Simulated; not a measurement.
**Run report: AlN, GW calculation**

AlN (Fm-3m, 2 atoms in the cell), computed with G0W0 on PBE, plane waves, PAW, no spin polarisation.

The structure was built on a prototype by a generator. The geometry comes from this level: r2SCAN. It belongs to a series of runs on one base structure; here: bands and screening cutoff. Figures and captions count atoms from 1; the log counts them from 0 in places.

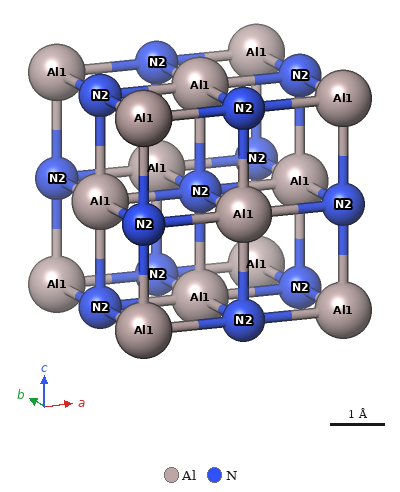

**Figure 1.** The input geometry (ball-and-stick view of the cell 4 times as large as that of the calculation, set on its symmetry axes, seen slightly off an axis; atoms are numbered from 1 in the order of the input). Near neighbours in the crystal (not all of them lie inside the picture): Al has 6 N at 2.02 Å; N has 6 Al at 2.02 Å.

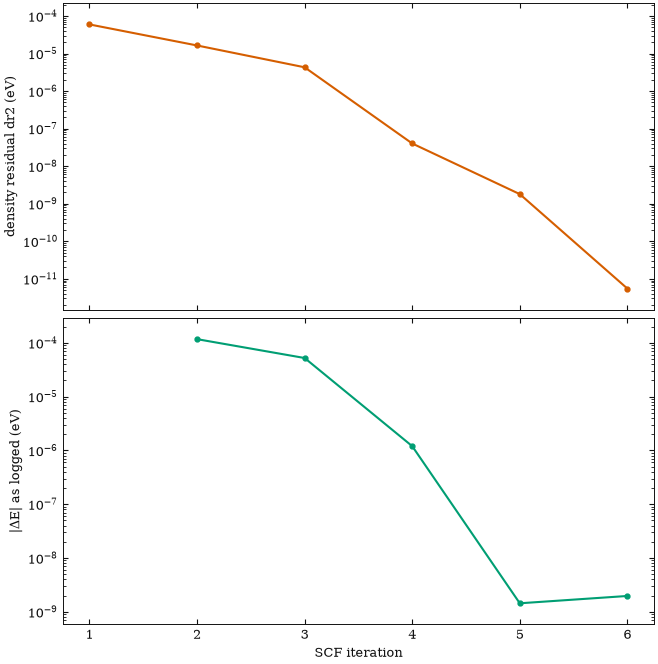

**Figure 2.** Convergence of the self-consistent field: density residual dr2 and size of the energy change against the SCF iteration. The residual falls at every step.

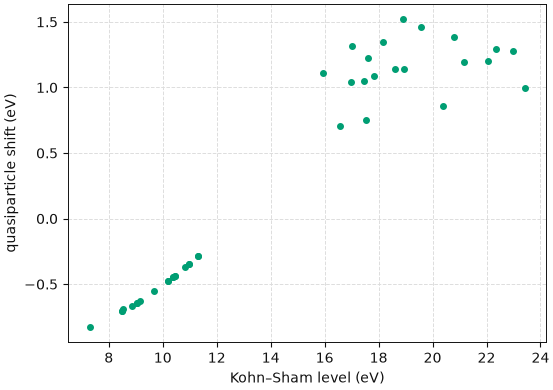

**Figure 3.** Quasiparticle corrections (linearised) against the Kohn–Sham levels, for the bands and k-points computed. On this mesh the gap goes from 4.66 to 6.06 eV.

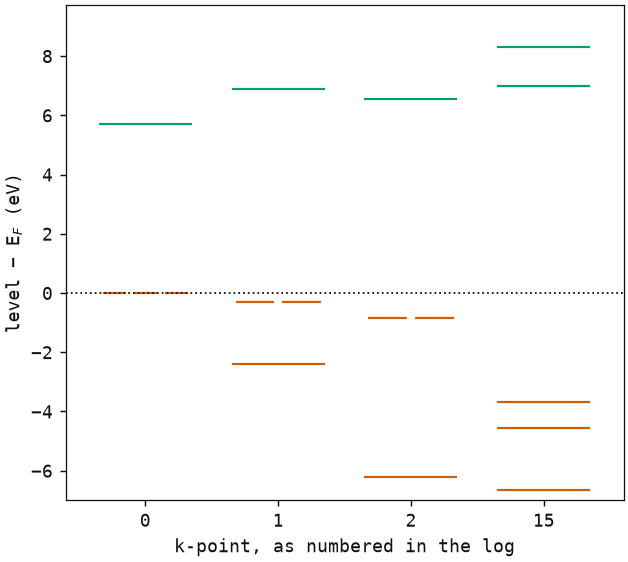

**Figure 4.** Kohn–Sham levels near the Fermi level (dotted) at the few k-points that the log prints; levels within 0.02 eV of each other stand side by side. Among these points the highest filled and lowest empty levels are 5.72 eV apart; the gap on the full mesh, 4.66 eV, has an edge at a point that isn't printed.

The input and output of the run follow.

## Input file
```yaml
crystal:
  lattice:
    - [0.0, 2.0188684697, 2.0188684697]
    - [2.0188684697, 0.0, 2.0188684697]
    - [2.0188684697, 2.0188684697, 0.0]
  atoms:
    - { symbol: Al, position: [0.0, 0.0, 0.0] }
    - { symbol: "N", position: [0.5, 0.5, 0.5] }
kpoints:
  mp_grid: { grid: [6, 6, 6] }
hamiltonian:
  xc: pbe
scf:
  occupations: { method: fixed }
gw:
  n_empty_bands: 26
  ecut_chi: 80
  qp_bands: [v2, c2]
  qp_kpoints: band_edges
  screening: { model: contour_deformation }
```

Launch command:
```bash
dft run input.yaml --threads 2 --pin off --max-ram 3686MiB --backend cpu --events-out ev --progress --plain --runs-dir out
```

## Log
```
Engine: dft, aarch64-unknown-linux-gnu
Pseudopotentials: kind: paw
Pseudopotential: Al, paw, valence charge 3, recommended cutoff 420 eV (normal), Al.paw
Pseudopotential: N, paw, valence charge 5, recommended cutoff 420 eV (normal), N.paw
Functional definition: PBE
  parameter kappa = 0.804
  parameter beta = 0.06672455060314922
  exchange = pbe_x(kappa = kappa, mu = beta*pi^2/3)
  correlation = pbe_c(beta = beta)
Crystal: 2 atoms, lattice volume = 16.457 Å³
Basis set: ecut = 420 eV, 331 PW (Γ)
Bands: 8, of which v1, the nominal top of the filled ones, is band 4 counted from 1 (3 counted from 0)
Symmetry: 48 space group operations
Space group: Fm-3m (ITA 225), of the structure as read, at distance tolerance 2.5e-5 Å
k-points: 16 of 216
Non-local potential: Al, projectors of the file, l = 0: 2, l = 1: 2, l = 2: 1
Non-local potential: N, projectors of the file, l = 0: 2, l = 1: 2, l = 2: 1
PAW form: soft (Blöchl's): semilocal exchange-correlation on the pseudo side does not see the compensation charge
PAW one-centre angular grid: Al, 110 points (default); XC on 64 Gauss nodes
PAW one-centre angular grid: N, 110 points (default); XC on 64 Gauss nodes
Initial density: superposition of atomic densities (neutral atoms: chi_scale 0, normalization atom), corrected by the library's trained network
Initial wavefunctions: pseudopotential atomic-orbital guess
Functional: x = pbe(κ = 0.804, μ = 0.2195149727645171), c = pbe(β = 0.06672455060314922)
SCF iter   1: F=—  HF=-923.903497 eV  |F-HF|=—  |Δ(HF+E_count)|=         —  Δρ=1.24e-3  dr2=5.96e-5  ethr=1.77e-3  ⟨swp⟩=4.1  Hψ=770  notcnv=0  defer=25
preconditioner: auto → none  [insulator: Δε(μ)=4.664 eV  Ē_g=16.874 eV  n_scr=0 (ndim 8)  ℏωp=25.9 eV  f_vac=0.000  ε∞_Penn≈3.4]
SCF iter   2: F=—  HF=-923.903614 eV  |F-HF|=—  |Δ(HF+E_count)|=   1.17e-4  Δρ=6.40e-4  dr2=1.64e-5  ethr=7.45e-7  ⟨swp⟩=2.0  Hψ=346  notcnv=0  defer=27
SCF iter   3: F=—  HF=-923.903666 eV  |F-HF|=—  |Δ(HF+E_count)|=   5.22e-5  Δρ=1.72e-4  dr2=4.30e-6  ethr=2.05e-7  ⟨swp⟩=2.2  Hψ=182  notcnv=0  defer=31
iter 4 did not close the SCF: its close was put off for the readings that it lacked (scf_convergence_deferred on its scf_iter line)
SCF iter   4: F=-923.903665 eV  HF=-923.903665 eV  |F-HF|=1.84e-8  |Δ(HF+E_count)|=   1.20e-6  Δρ=2.16e-5  dr2=4.02e-8  ethr=5.38e-8  ⟨swp⟩=2.2  Hψ=180  notcnv=0  defer=31
iter 5 did not close the SCF: its close was put off for the readings that it lacked (scf_convergence_deferred on its scf_iter line)
SCF iter   5: F=-923.903665 eV  HF=-923.903665 eV  |F-HF|=1.70e-9  |Δ(HF+E_count)|=   1.44e-9  Δρ=6.29e-6  dr2=1.80e-9  ethr=5.03e-10  ⟨swp⟩=2.6  Hψ=191  notcnv=0  defer=31
SCF iter   6: F=-923.903665 eV  HF=-923.903665 eV  |F-HF|=1.71e-12  |Δ(HF+E_count)|=   1.97e-9  Δρ=2.62e-7  dr2=5.49e-12  ethr=2.25e-11  ⟨swp⟩=4.2  Hψ=698  notcnv=0
SCF 1 converged in 6 iterations: F = -923.903665 eV  dr2 = 5.49e-12
  greatest PAW one-centre occupation: 0.785 electrons in one spin orbital (limit 2), on the N atom at site 1 (counted from 0), in its partial waves of l = 0
NSCF: frozen V_eff on 16 k-points
G₀W₀ screening: q 1/16
G₀W₀ screening: q 2/16 (q-point 6)
G₀W₀ screening: q 3/16 (q-point 7)
G₀W₀ screening: q 4/16 (q-point 8)
G₀W₀ screening: q 5/16 (q-point 11)
G₀W₀ screening: q 6/16 (q-point 14)
G₀W₀ screening: q 7/16 (q-point 15)
G₀W₀ screening: q 8/16 (q-point 9)
G₀W₀ screening: q 9/16 (q-point 12)
G₀W₀ screening: q 10/16 (q-point 16)
G₀W₀ screening: q 11/16 (q-point 2)
G₀W₀ screening: q 12/16 (q-point 3)
G₀W₀ screening: q 13/16 (q-point 5)
G₀W₀ screening: q 14/16 (q-point 10)
G₀W₀ screening: q 15/16 (q-point 4)
G₀W₀ screening: q 16/16 (q-point 13)
G₀W₀ self-energy: k 1/10
G₀W₀ self-energy: k 2/10
G₀W₀ self-energy: k 3/10
G₀W₀ self-energy: k 4/10
G₀W₀ self-energy: k 5/10
G₀W₀ self-energy: k 6/10
G₀W₀ self-energy: k 7/10
G₀W₀ self-energy: k 8/10
G₀W₀ self-energy: k 9/10
G₀W₀ self-energy: k 10/10
NSCF: frozen V_eff on 1 k-points
NSCF: frozen V_eff on 1 k-points
SCF converged after 6 iterations
Free energy (F): -923.903665 eV
Harris-Foulkes:  -923.903665 eV  (|F-HF|=1.71e-12)
Internal energy: -923.903665 eV  (E = F + TS)
E sigma→0 (E₀):  -923.903665 eV
Fermi energy:    11.292767 eV
--- Per-component energies (eV) ---
  E_band       = 39.259737
  E_kinetic    = 163.275384
  E_local      = -168.837074  (includes V_loc(G=0)·N_el)
  E_nonlocal   = 54.280638
  E_hartree    = 61.790427
  E_xc         = -103.274531
  E_vxc        = -110.022559  (∫ρ·V_xc dr)
  E_paw        = -594.880171  (= ΣΔE_a)
  E_vpaw       = -23.017620  (= ΣTr[D̂ρ^β])
  E_aug_tail   = 0.000097  (compensation charges beyond the density's cutoff)
  E_ewald      = -336.258437
  E_smearing   = -0.000000  (= −TS)
  E_closure    = 0.000000  (closes the sum)
  Σ components = -923.903665   (vs F -923.903665, Δ=0.00e0)
--- Band table (eV; the first three rows and the last of 16) ---
  k-point 0: bands = ["-6.2833", "11.2928", "11.2928", "11.2928", "17.0174", "23.4106", "23.4106", "23.4106"]
  k-point 1: bands = ["-5.7193", "8.8954", "10.9798", "10.9798", "18.1745", "22.0400", "23.9719", "23.9719"]
  k-point 2: bands = ["-4.2148", "5.0659", "10.4404", "10.4404", "17.8476", "22.9839", "22.9839", "23.4779"]
  k-point 15: bands = ["-1.9135", "4.6576", "6.7460", "7.6214", "18.2889", "19.5978", "23.9722", "25.0113"]
--- G₀W₀: contour deformation, 5 samples at zero and on the imaginary axis and 2 off it, 216 q-points, 26 empty bands' worth ---
  eigenvalues of the whole cell's RPA ε∞ on this k-mesh (on a slab, of 1 + 4πα/V) = 5.0949, 5.0949, 5.0949; static W/v taken at q = 0 is 0.196275
  bands read: the sum over 30 bands ends inside a degenerate multiplet in 1 slot, whose members it reads at an even weight; the widest, k=0: bands 30 to 32 (counted from 1) at 1/3 each
  gw.qp_kpoints: band_edges: 10 of 16 stored k-points solved, in 1 pass; an edge of the gap read off the rows below is read off those points alone
    valence top: of the k-points left out ik 7 came nearest to being solved in a further pass, in band 4 (counted from 1, as in the quasiparticle table): it holds the edge there only if its correction is more favourable than any solved in that band by at least 1.129 eV; those differ by 0.416 eV
    conduction bottom: of the k-points left out ik 11 came nearest to being solved in a further pass, in band 5 (counted from 1, as in the quasiparticle table): it holds the edge there only if its correction is more favourable than any solved in that band by at least 1.623 eV; those differ by 0.756 eV
    ik  band        ε_KS         Σx   Σc(E_QP)       V_xc       Z   E_QP_lin       E_QP  E_QP is
     0     3     11.2928   -22.2091     3.4054   -18.5159  0.8044    11.0045    11.0050  root
     0     4     11.2928   -22.2091     3.4054   -18.5159  0.8044    11.0045    11.0050  root
     0     5     17.0174   -12.1249    -4.4095   -17.8370  0.8211    18.3301    18.3201  root
     0     6     23.4106    -5.2042    -5.0181   -11.2079  0.8269    24.4045    24.3962  root
     1     3     10.9798   -22.0075     3.4547   -18.2077  0.8038    10.6340    10.6347  root
     1     4     10.9798   -22.0075     3.4547   -18.2077  0.8038    10.6340    10.6347  root
     1     5     18.1745   -11.1929    -4.5639   -17.0949  0.8191    19.5241    19.5126  root
     1     6     22.0400    -6.7474    -5.0689   -13.0049  0.8177    23.2406    23.2286  root
     2     3     10.4404   -21.7531     3.5617   -17.7558  0.8022    10.0035    10.0048  root
     2     4     10.4404   -21.7531     3.5617   -17.7558  0.8022    10.0035    10.0048  root
     2     5     17.8476    -8.8854    -4.4745   -14.4422  0.8303    18.9369    18.9299  root
     2     6     22.9839    -6.9855    -5.1662   -13.4143  0.8205    24.2616    24.2464  root
     3     3     10.2022   -21.6665     3.6122   -17.5832  0.8014     9.7295     9.7310  root
     3     4     10.2022   -21.6665     3.6122   -17.5832  0.8014     9.7295     9.7310  root
     3     5     17.4587    -8.8007    -4.3775   -14.2200  0.8324    18.5067    18.5004  root
     3     6     22.3497    -7.2517    -5.0761   -13.6050  0.8245    23.6408    23.6269  root
     4     3     10.3929   -21.7696     3.5338   -17.7921  0.8025     9.9479     9.9491  root
     4     4     10.3929   -21.7696     3.5338   -17.7921  0.8025     9.9479     9.9491  root
     4     5     18.9040   -11.8728    -4.6631   -18.0396  0.8122    20.4234    20.4077  root
     4     6     20.3733    -5.1482    -4.7347   -10.7342  0.8364    21.2295    21.2246  root
     6     3      8.5246   -20.9913     3.7986   -16.5062  0.7958     7.8344     7.8381  root
     6     4      9.6883   -21.5401     3.6815   -17.3119  0.8000     9.1394     9.1415  root
     6     5     18.6158    -8.4621    -4.5450   -14.1420  0.8298    19.7589    19.7508  root
     6     6     20.8124    -8.5916    -4.9674   -14.9324  0.8199    22.2006    22.1857  root
     8     3      9.1407   -20.9883     3.6566   -16.7030  0.7993     8.5091     8.5120  root
     8     4     10.8391   -21.8966     3.4885   -18.0400  0.8033    10.4701    10.4710  root
     8     5     19.5820   -10.6924    -4.8785   -17.0138  0.8126    21.0405    21.0250  root
     8     6     21.1747    -7.0067    -4.8739   -13.0658  0.8209    22.3706    22.3598  root
     9     3      9.0355   -21.5038     3.7953   -17.0706  0.7976     8.3947     8.3977  root
     9     4      9.0355   -21.5038     3.7953   -17.0706  0.7976     8.3947     8.3977  root
     9     5     17.5450    -5.5246    -4.3349   -10.6068  0.8443    18.2954    18.2923  root
     9     6     17.6046    -9.3726    -4.4927   -15.0775  0.8337    18.8257    18.8169  root
    10     3      7.2859   -20.6902     3.9971   -15.8732  0.7897     6.4598     6.4660  root
    10     4      8.8456   -21.4708     3.8345   -16.9764  0.7967     8.1824     8.1857  root
    10     5     16.9797    -8.2264    -4.3491   -13.6097  0.8391    18.0197    18.0138  root
    10     6     18.9363    -7.7984    -4.4967   -13.4253  0.8298    20.0746    20.0665  root
    12     3      8.4869   -21.4746     3.9061   -16.8652  0.7951     7.7797     7.7836  root
    12     4      8.4869   -21.4746     3.9061   -16.8652  0.7951     7.7797     7.7836  root
    12     5     15.9571    -9.4849    -4.2169   -14.8083  0.8391    17.0701    17.0636  root
    12     6     16.5701    -5.6829    -4.1910   -10.5813  0.8462    17.2800    17.2774  root
```

## Key numbers

| quantity | value |
| --- | --- |
| outcome | converged |
| space group (tolerance 0.01 Å) | Fm-3m (225) |
| electrons treated | 8 |
| free energy | −923.9037 eV |
| Fermi energy | 11.293 eV |
| gap on the k-point mesh | 4.66 eV |
| quasiparticle gap on the mesh | 6.06 eV |
| hardware | 2 threads of Arm Neoverse V1, 24 GiB of memory available, shared host |
| wall time | 3.1 s (CPU time 5.5 s) |
| peak memory | 0.25 GiB |

## Notes

The GW levels are not extrapolated in basis or mesh.
